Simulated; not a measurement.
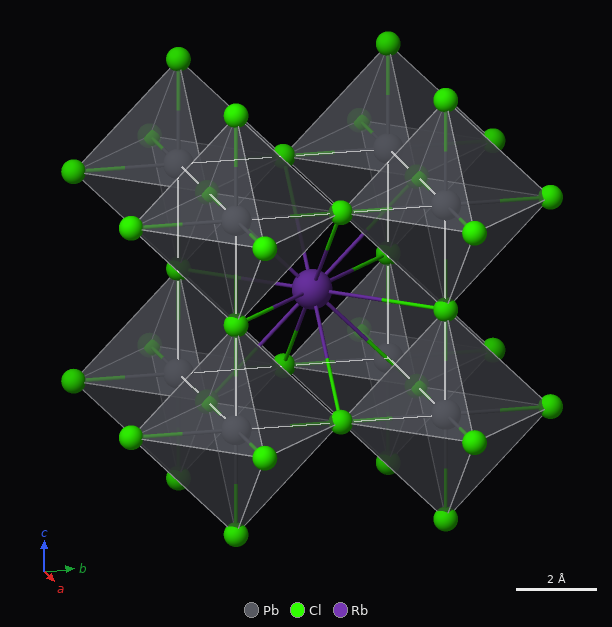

This polyhedral model is shown slightly off an axis. The wireframe shows the conventional unit cell. Some neighbours outside the box are added. Cell: a = 5.50 Å, b = 5.50 Å, c = 5.50 Å, α = 90.00°, β = 90.00°, γ = 90.00°.

About the cell: it is a generated cell, made by putting these elements into a known structure type (the compound may or may not exist in this form), and it is unrelaxed. The program was used for an electronic-structure calculation on it.

Q: Describe the arrangement of the atoms.

A: The stoichiometry is RbPbCl₃. The atoms follow space group Pm-3m (No. 221); the Bravais lattice is primitive cubic. The structure type is cubic perovskite. There are 5 atoms in the cell: 1 Rb, 1 Pb, 3 Cl. The polyhedra are PbCl6 octahedra; they share corners. Pb sits among six Cl in an octahedral arrangement at about 2.7 Å. The Cl atoms are each bonded to four Rb and two Pb in a distorted octahedral arrangement (about 3.9 Å to Rb, 2.7 Å to Pb). The coordination shell of Rb holds twelve Cl in a cuboctahedral arrangement at about 3.9 Å.

Setup: unnamed code, DFT, PAW plane waves, PBE0; a 420 eV plane-wave basis, a 2×2×2 mesh of k-points, Fermi-Dirac smearing of 0.026 eV, no spin polarisation.

Q: Predict the gap.

A: An insulator at this level, with a gap of 3.13 eV on the k-mesh.

Q: What net charge does each kind of atom have (Bader)?

A: Rb +0.92 e; Pb +1.41 e; Cl -0.77 e.

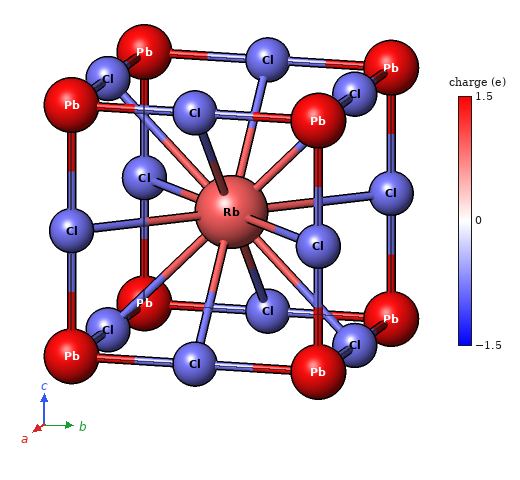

The atoms coloured by those charges. The run's cell of 5 atoms is drawn.

Q: Is this an equilibrium geometry for the method given?

A: No. All forces vanish to within 0.01 eV/Å. The pressure is 4.4 GPa, so the cell would expand.

The run behind this (5 atoms in its input) took 23 s (wall time) on 2 threads of Intel Xeon 6975P-C (Granite Rapids). Launch command: `dft run input.yaml --threads 2 --pin off --max-ram 5120MiB --backend cpu --events-out ev --progress --plain --runs-dir out`. The host was shared, and the program was a development build.
